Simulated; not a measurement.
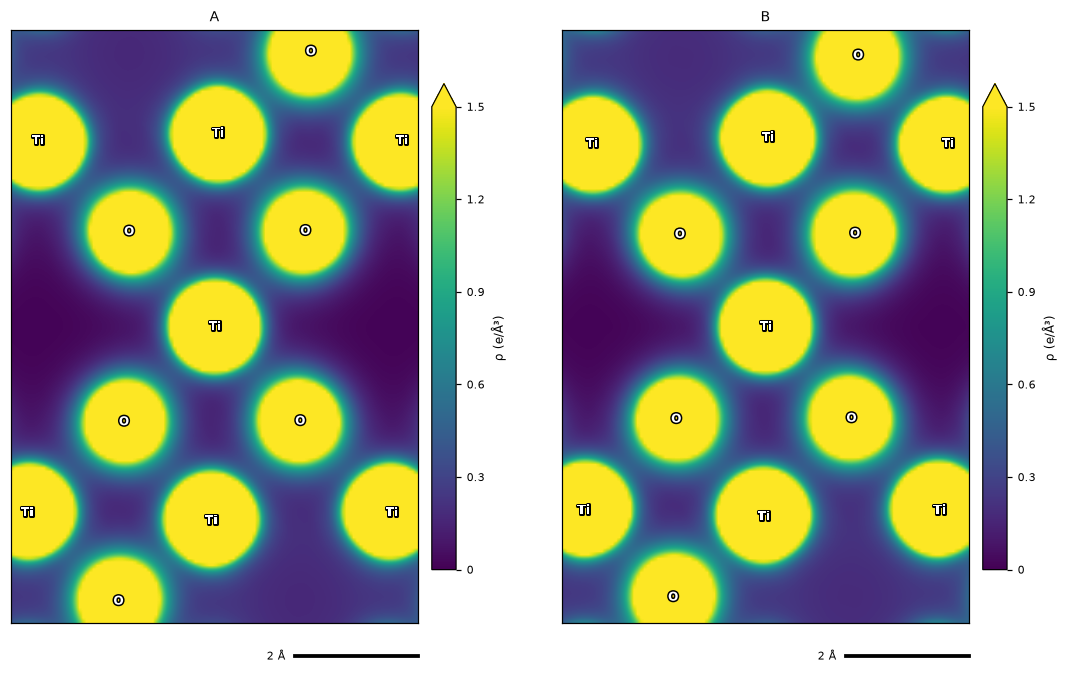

TiO. The valence charge density (pseudo) of two cells that differ in size and shape, on the (11̄0) plane of each (indices in the axes of the calculation cell), at one length scale and on one colour scale; one has 10.4 and the other 10.9 Å³ an atom.

Computed with DFT, PBE, plane-wave PAW, default files, scalar-relativistic, frozen cores.

Which panel shows the smaller cell, and what does the compression change?

Panel B is the smaller cell, by 5 % in volume. From the larger cell to the smaller, the shortest Ti–O contact goes from 2.00 to 1.97 Å, and the density at its midpoint from 0.59 to 0.63 e/Å³; the pressure goes from −0.9 to 10 GPa.

Time and hardware: of two timed runs behind this, the shorter needed 86 s of wall time and the longer 92 s, on 4 threads of Intel Xeon 6975P-C (Granite Rapids). Shared hosts; development build.
